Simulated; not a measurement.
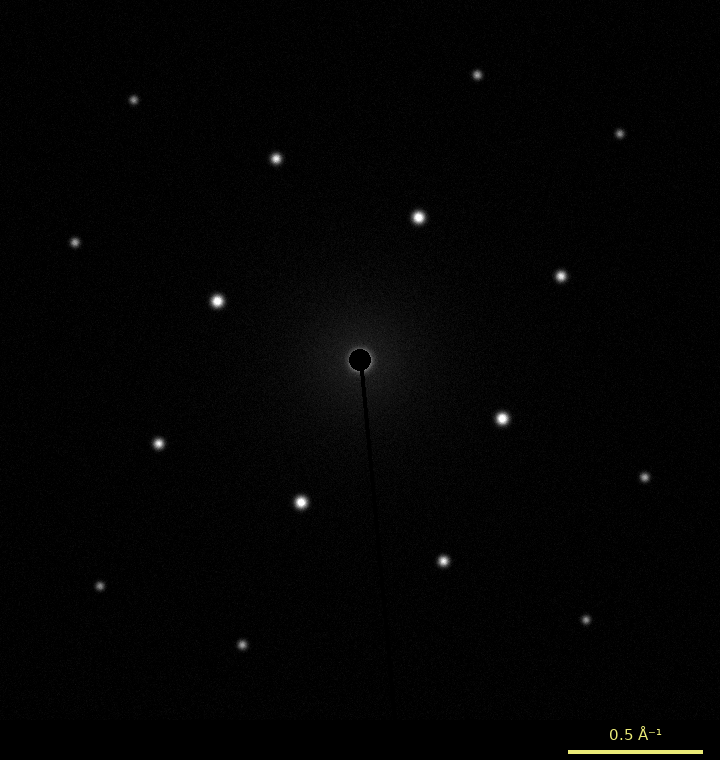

The pattern is a kinematic simulation for 200 kV electrons (no multiple scattering; isotropic B = 1 Å²).

Candidate phases (model or computed cells):
A. Ag, space group Fd-3m (No. 227), a = 6.036 Å
B. Mn, space group Fm-3m (No. 225), a = 3.461 Å
C. Mn, space group P6_3/mmc (No. 194), a = 2.45 Å, c = 7.92 Å (hexagonal axes)
D. V, space group Pm-3m (No. 221), a = 2.41 Å

Q: Identify the phase and the zone axis.

A: Candidate B (Mn), along [001] or an equivalent direction. The spots form a square net with both shortest vectors at d = 1.73 Å, 90.0° apart. They index as 2 0 0 and 0 2 0; no zone of the other candidates with indices up to 3 has this net.

Cost: 4 timed runs behind this took 1.6 s to 1.8 min of wall time each, on 2 threads of Arm Neoverse V2 (where recorded). Some hosts were shared, so the times are rough. The program was a development build.
